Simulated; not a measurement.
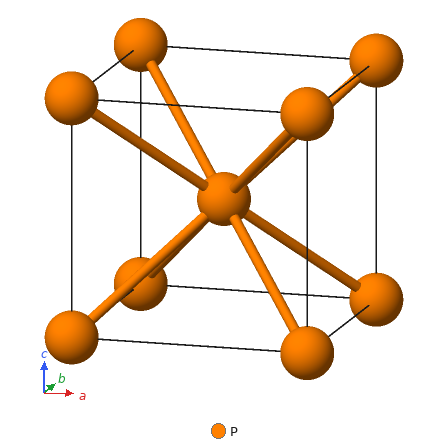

System: P, space group Im-3m (No. 229). The picture shows the conventional cell.

Starting cell:
```cif
data_structure
_symmetry_space_group_name_H-M 'P 1'
_symmetry_Int_Tables_number 1
_cell_length_a 2.6103
_cell_length_b 2.6103
_cell_length_c 2.6103
_cell_angle_alpha 109.471
_cell_angle_beta 109.471
_cell_angle_gamma 109.471
_cell_volume 13.69
loop_
_atom_site_label
_atom_site_type_symbol
_atom_site_fract_x
_atom_site_fract_y
_atom_site_fract_z
_atom_site_occupancy
P1 P 0.00000 0.00000 0.00000 1
```

One of the inputs:
```
crystal:
  lattice:
    - [-1.4866684265, 1.4866684265, 1.4866684265]
    - [1.4866684265, -1.4866684265, 1.4866684265]
    - [1.4866684265, 1.4866684265, -1.4866684265]
  atoms:
    - { symbol: P, position: [0.0, 0.0, 0.0] }
hamiltonian:
  xc: pbesol
  pseudopotentials:
    kind: paw
    paw:
      P: "pseudopotentials/P.paw"
basis:
  ecutwfc: 420
  fft_grid_basis: typed
kpoints:
  mp_grid: { grid: [16, 16, 16], shift: [0, 0, 0] }
magnetization:
  spin_polarized: false
scf:
  occupations: { method: fermi_dirac, width: 0.1 }
  lower_state_search: "off"
output:
  stress: true
```

Computed with an electronic-structure code: plane-wave DFT, scalar-relativistic PAW made under PBE with cores redone for the functional, no dispersion; the given relaxed cell is scaled uniformly, energy at zero smearing counts from the unscaled cell, pressure at the given Fermi-Dirac smearing is positive in compression. Level: PBEsol, no spin polarisation.

wave cutoff 420 eV; smearing width 0.1 eV; k mesh 16×16×16.

V(given) is 13.69 Å³/atom.

What does the calculation give for the energy change per atom against V/V(given)? The V/V(given) takes the values 0.88, 0.92, 0.96, 1.00, 1.04, 1.08, 1.12.

A third-order Birch–Murnaghan fit gives V0 = 13.67 Å³/atom, B0 = 108 GPa and B′ = 3.9. The energy change per atom is 79.93 meV at V/V(given) 0.88 and 56.51 meV at 1.12; the lowest computed point is at V/V(given) 1.00 (0.00 meV).

| V/V(given) | energy change per atom (meV) |
| --- | --- |
| 0.88 | 79.93 |
| 0.92 | 32.34 |
| 0.96 | 7.32 |
| 1.00 | 0.00 |
| 1.04 | 7.16 |
| 1.08 | 26.64 |
| 1.12 | 56.51 |

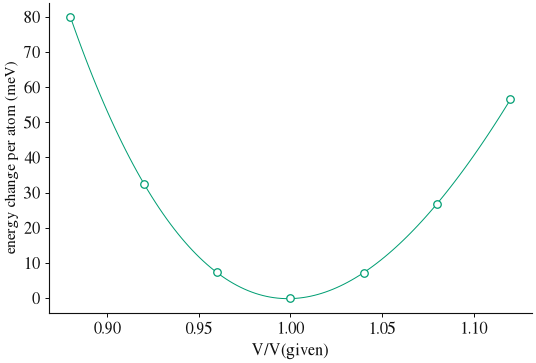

Timing: 7 timed runs behind this (PBEsol equation of state) took 0.54 to 1.1 s of wall time each (median 0.7 s), on 2 threads (processor not recorded). The program was a development build.
